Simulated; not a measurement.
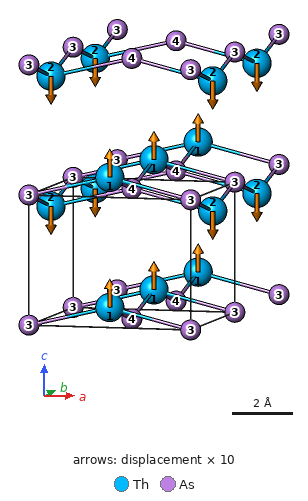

A relaxation of crystalline ThAs (built on the PbO type) (coarse preliminary run). The starting structure is drawn; orange arrows show the displacements (the part carried along by the change of the cell is left out), 10 times their true length.

A ball-and-stick model of the cell of the calculation, repeated 1 × 2 × 2 with one cell outlined, seen from a free direction.

Case: volume 34.513 Å^3/atom.

Computed with an electronic-structure code, DFT PBE, scalar-relativistic, plane waves, PAW.

Input file:
```yaml
crystal:
  lattice:
    - [5.6121675695, 0.0, 0.0]
    - [0.0, 5.6121675695, 0.0]
    - [0.0, 0.0, 4.3831333604]
  atoms:
    - { symbol: Th, position: [0.5, 0.0, 0.1542661076] }
    - { symbol: Th, position: [0.0, 0.5, 0.8457338924] }
    - { symbol: As, position: [0.0, 0.0, 0.0] }
    - { symbol: As, position: [0.5, 0.5, 0.0] }
basis:
  ecutwfc: 420
  ecutrho_ratio: 4
kpoints:
  mp_grid: { grid: [4, 4, 4] }
hamiltonian:
  xc: pbe
scf:
  occupations: { method: gaussian, width: 0.05 }
output:
  forces: true
  stress: true
  eigenvalues: true
relax:
  f_tol: 0.04
  max_steps: 40
  cell: { stress_tol: 0.4, fix: [volume] }
```

Command:
```bash
dft run input.yaml --threads 2 --pin off --max-ram 3072MiB --backend cpu --events-out ev --progress --plain --runs-dir out
```

Question: Which element moves most?

Answer: Thorium: up to 0.098 Å, against 0.000 Å for arsenic.

Question: What happened in the run?

Answer: The largest moves relative to the cell, 0.098 Å, are those of Th1 and Th2. Th1 goes along +c. As stays in place. The drawn cell changes at constant volume: a = b 5.612 → 5.705 Å (+1.7 %), c 4.383 → 4.242 Å (−3.2 %). Near-neighbour distances that change, for instance: Th1–As3 2.886 → 2.950 Å. Among the angles between lasting bonds that change: As3–Th1–As3 152.9° → 150.5°, Th1–As3–Th1 152.9° → 150.5°. The space group stays P4/nmm (No. 129). After 2 accepted moves (3 points after the start) the energy has fallen by 16.6 meV per atom. The largest force component goes from 0.36 to 0.031 eV/Å. Pressure: −0.86 GPa at the start and −4.33 GPa at the end. At 1 point the geometry stayed and the basis and grid were re-selected for the new cell (energy shift of less than 0.05 meV per atom at most each time). The run took 14 s on 2 threads of Arm Neoverse V2, on a shared host, peak memory 0.45 GiB.
